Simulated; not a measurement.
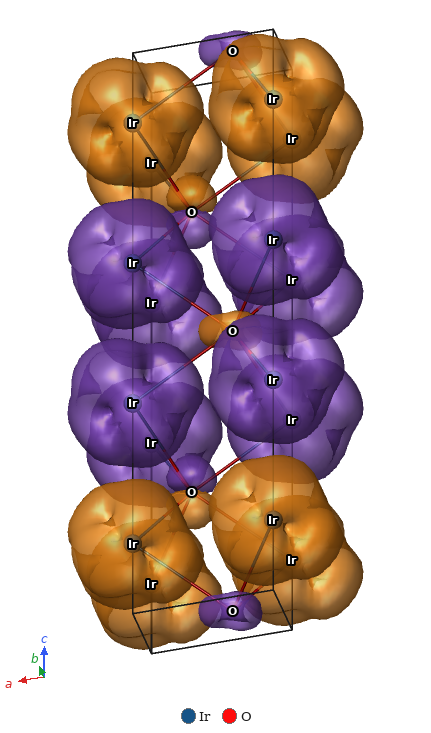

*IrO. Isosurfaces of the magnetisation density (up minus down) at +0.02 (orange) and −0.02 e/Å³ (purple), seen at an oblique angle. Sticks mark near contacts.*

Space group P6₃/mmc (the run itself found P-6m2); started from the nickel arsenide prototype, which need not be the ambient phase; the program warned that a lower state may break the symmetry; spin-polarised.

Theory: DFT r2SCAN, scalar-relativistic, plane waves, PAW.

The density is the valence pseudo-density of a PAW calculation; it isn't the true density close to the nuclei.

```cif
data_structure
_symmetry_space_group_name_H-M 'P 1'
_symmetry_Int_Tables_number 1
_cell_length_a 3.1980
_cell_length_b 3.1980
_cell_length_c 10.5762
_cell_angle_alpha 90.000
_cell_angle_beta 90.000
_cell_angle_gamma 120.000
_cell_volume 93.67
loop_
_atom_site_label
_atom_site_type_symbol
_atom_site_fract_x
_atom_site_fract_y
_atom_site_fract_z
_atom_site_occupancy
Ir1 Ir 0.00000 0.00000 0.87500 1
Ir2 Ir 0.00000 0.00000 0.12500 1
O1 O 0.33333 0.66667 0.00000 1
O2 O 0.66667 0.33333 0.25000 1
Ir3 Ir 0.00000 0.00000 0.37500 1
Ir4 Ir 0.00000 0.00000 0.62500 1
O3 O 0.33333 0.66667 0.50000 1
O4 O 0.66667 0.33333 0.75000 1
```

### Which atoms carry the moments, and with what signs?

The largest spin moments sit on Ir: +0.7 μB (×2) and −0.7 μB (×2) in one cell of 8 atoms: antiferromagnetic in this solution, which needn't be the ground state, with some nearest magnetic neighbours parallel and some opposed. The cell of the calculation (8 atoms) carries 0.0 μB of net spin moment.

The r2SCAN single point behind this (8 atoms in its input) took 12 min of wall time on one thread of Intel Xeon at 2.5 GHz (Skylake/Cascade Lake), with a peak memory of 1.5 GiB. Command: `dft run input.yaml --threads 1 --pin off --max-ram 2560MiB --backend cpu --events-out ev --progress --plain --runs-dir out`. The host was shared with other jobs. The program was a development build.
